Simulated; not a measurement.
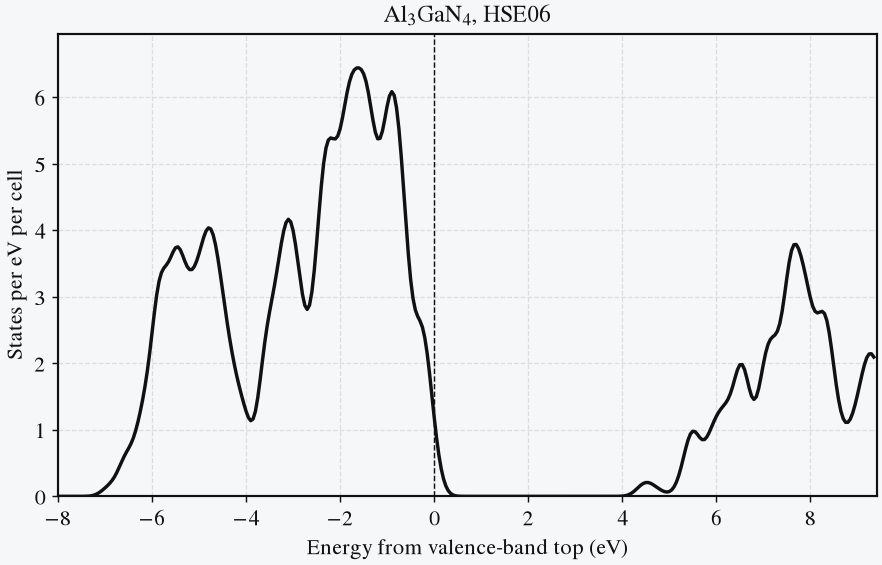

Density of states. Energies are counted from the top of the valence band. The curve is built from the levels of the k mesh with Gaussians 0.4 eV wide, which also blur the band edges.

System: Al3GaN4, space group P-4m2 (No. 115), 8 atoms in the cell.

Computed with an electronic-structure code: DFT, HSE06, plane waves, PAW, no spin polarisation, 6×6×2 k mesh, 420 eV cutoff.

**Metal or insulator, going by the density of states?**

There is a gap; over the k points computed it is 4.45 eV (indirect; the smallest direct gap is 4.57 eV).

**How wide is the upper valence band?**

The upper group of valence states starts about 6.9 eV under the valence-band top, with a gap beneath it; it holds about 24 electrons a cell.

Timing: the HSE06 single point behind this (8 atoms in its input) took 56 s (wall time) on 4 threads of Arm Neoverse V1, with a peak memory of 1.7 GiB. The host was shared, so the time is rough. The program was a development build.
